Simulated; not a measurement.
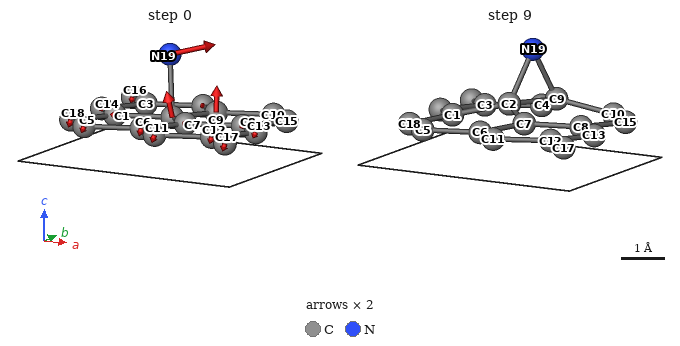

The structure of a slab of composition C₁₈N before (left) and after (right) a relaxation, at one scale. The red arrows give the displacements, magnified 2 times.

The picture is a ball-and-stick view of the cell of the calculation, outlined in the plane, without the vacuum (origin shifted), seen slightly off an axis.

It is N on graphene monolayer, set down by a guess. The run was meant to prepare an end point of a later path (adatom hop) calculation, from a guessed geometry; whether the relaxed structure still is that end point isn't judged here.

These are results of DFT PBE, scalar-relativistic, plane waves, PAW, not measurements.

Input
```yaml
crystal:
  lattice:
    - [7.398, 0.0, 0.0]
    - [-3.699, 6.406856, 0.0]
    - [0.0, 0.0, 12.0]
  atoms:
    - { symbol: C, position: [0.0, 0.0, 0.0833333] }
    - { symbol: C, position: [0.2222222, 0.1111111, 0.0833333] }
    - { symbol: C, position: [0.0, 0.3333333, 0.0833333] }
    - { symbol: C, position: [0.2222222, 0.4444444, 0.0833333] }
    - { symbol: C, position: [0.0, 0.6666667, 0.0833333] }
    - { symbol: C, position: [0.2222222, 0.7777778, 0.0833333] }
    - { symbol: C, position: [0.3333333, 0.0, 0.0833333] }
    - { symbol: C, position: [0.5555556, 0.1111111, 0.0833333] }
    - { symbol: C, position: [0.3333333, 0.3333333, 0.0833333] }
    - { symbol: C, position: [0.5555556, 0.4444444, 0.0833333] }
    - { symbol: C, position: [0.3333333, 0.6666667, 0.0833333] }
    - { symbol: C, position: [0.5555556, 0.7777778, 0.0833333] }
    - { symbol: C, position: [0.6666667, 0.0, 0.0833333] }
    - { symbol: C, position: [0.8888889, 0.1111111, 0.0833333] }
    - { symbol: C, position: [0.6666667, 0.3333333, 0.0833333] }
    - { symbol: C, position: [0.8888889, 0.4444444, 0.0833333] }
    - { symbol: C, position: [0.6666667, 0.6666667, 0.0833333] }
    - { symbol: C, position: [0.8888889, 0.7777778, 0.0833333] }
    - { symbol: "N", position: [0.1977544, 0.1429886, 0.205], spin: 1.0 }
magnetization:
  spin_polarized: true
basis:
  ecutwfc: 420.0
kpoints:
  mp_grid: { grid: [2, 2, 1] }
hamiltonian:
  xc: pbe
scf:
  occupations: { method: gaussian, width: 0.05 }
  lower_state_search: "off"
relax:
  f_tol: 0.03
  max_steps: 60
  adjacent_minimum: "off"
```

Launched with:
```bash
dft run input.yaml --threads 2 --pin off --max-ram 5120MiB --backend cpu --events-out ev --progress --plain --runs-dir out
```

Question: Describe what moved and what it gained.

Answer: The energy falls by 1.447 eV per cell of the calculation in 8 accepted moves (9 points after the start). Largest force component: 2 eV/Å at the start, 0.024 eV/Å at the end. 1 step only repeated the SCF at the same geometry. N19 moves most relative to the structure's centre: 0.57 Å at 79° to the normal (+c side). By element the largest moves are N 0.57 Å, C 0.33 Å. The cell stays as it was. Some distances before and after: C1–N19 1.960 → 2.466 Å, C9–N19 1.926 → 1.458 Å, C2–C9 1.424 → 1.527 Å, C2–N19 1.504 → 1.458 Å. New near contacts form, among them: C9–N19 (1.93 → 1.46 Å). Bond angles that change, for instance: C1–C2–N19 84.0° → 115.2°, C9–C2–N19 82.2° → 58.4°, C7–C2–N19 103.9° → 115.2°. Cost: 65 s on 2 threads of AMD EPYC 7B13 (Zen 3), with other jobs on the host, peak memory 0.98 GiB.

Limits of the set-up: the k-point mesh may be coarse for a cell with partly filled bands; the periodic images lie only 7.4 Å apart, so the values are limited by the cell's size.
